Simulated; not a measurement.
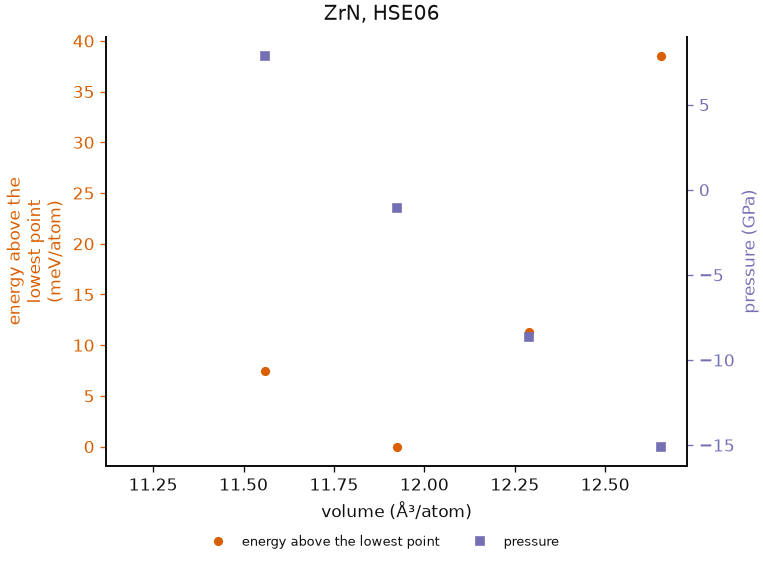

The plot gives the computed energy above the lowest point and pressure against volume for ZrN, space group Fm-3m (No. 225) (one of a set of cubic test structures, which need not be the stable phase).

Calculation (development build): equation of state of a cubic crystal from periodic Kohn-Sham density functional theory without spin, third-order Birch-Murnaghan fit to the free energies; pressure corrected for the finite basis. Level: HSE06.

structure type rock salt; atoms in cell 2; space group number 225; lattice centring face-centred primitive; k mesh 4×4×4; occupation method Fermi–Dirac; occupation width 0.1 eV; wave cutoff 870 eV; datasets hand-made PAW; density tolerance 1e-10 eV; bands 13; density cutoff ratio 4; search for lower states default; exchange singularity regularized.

The point at volume 11.19 Å³/atom is left out of the plot. What does the calculation give there?

```json
{"volume (Å³/atom)": "11.19", "energy above the lowest point (meV/atom)": "37.0", "pressure (GPa)": "18.3"}
```

Caveats: coarse k-mesh, values are not converged in k.
